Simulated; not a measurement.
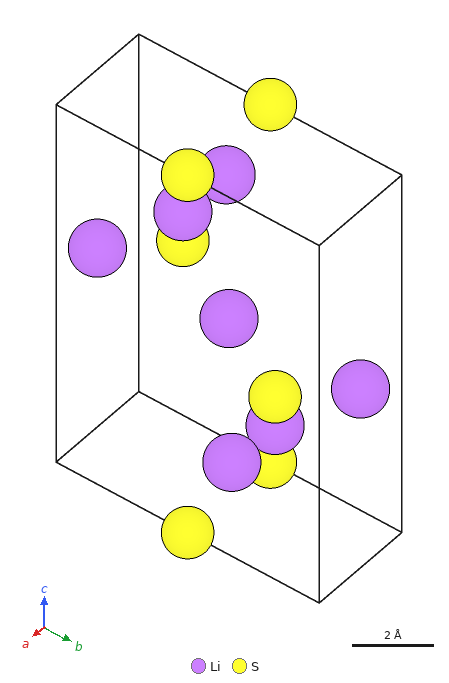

This spheres-only model is shown slightly off an axis. One cell (the run's own, in a reduced setting) is framed, with atoms on its boundary repeated.

```xyz
9
Lattice="0.0000 0.0000 6.8094 -7.4991 0.0000 0.0000 3.7495 -8.4150 0.0000" Properties=species:S:1:pos:R:3 pbc="T T T"
Li   -1.8748   -4.2075    3.4047
Li    1.8748   -4.2075    3.4047
Li   -3.7495   -1.5654    1.6241
Li   -3.7495   -1.5654    5.1853
Li    0.0000   -6.8496    1.6241
Li    0.0000   -6.8496    5.1853
S    -3.7495   -2.9467    3.4047
S     0.0000   -5.4683    3.4047
S     0.0000   -8.4150    6.8094
```

Setup: DFT PBE, scalar-relativistic, plane waves, PAW; plane-wave cutoff 420 eV, k-points about 0.23 Å⁻¹ apart, Gaussian smearing of 0.02 eV, no spin polarisation.

> Predict the Bader charges.

Li +0.87 e; S -1.74 e. The transfer is large, as in an ionic solid.

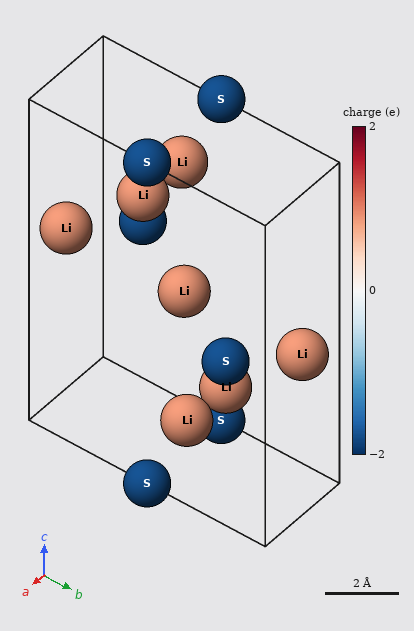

The atoms coloured by those charges.

Its origin is a structure type filled with these elements by a generator (whether the compound takes this form wasn't checked). Earlier steps of the study may have refined or changed the cell and positions. It was run through an electronic-structure code as a DFT input.

Timing: the PBE single point behind this (9 atoms in its input) took 2.6 min of wall time on one thread of Intel Xeon Platinum 8488C (Sapphire Rapids), with a peak memory of 1.6 GiB. Launch command: `dft run input.yaml --threads 1 --pin off --max-ram 2560MiB --backend cpu --events-out ev --progress --plain --runs-dir out`. The host was shared, and the program was a development build.
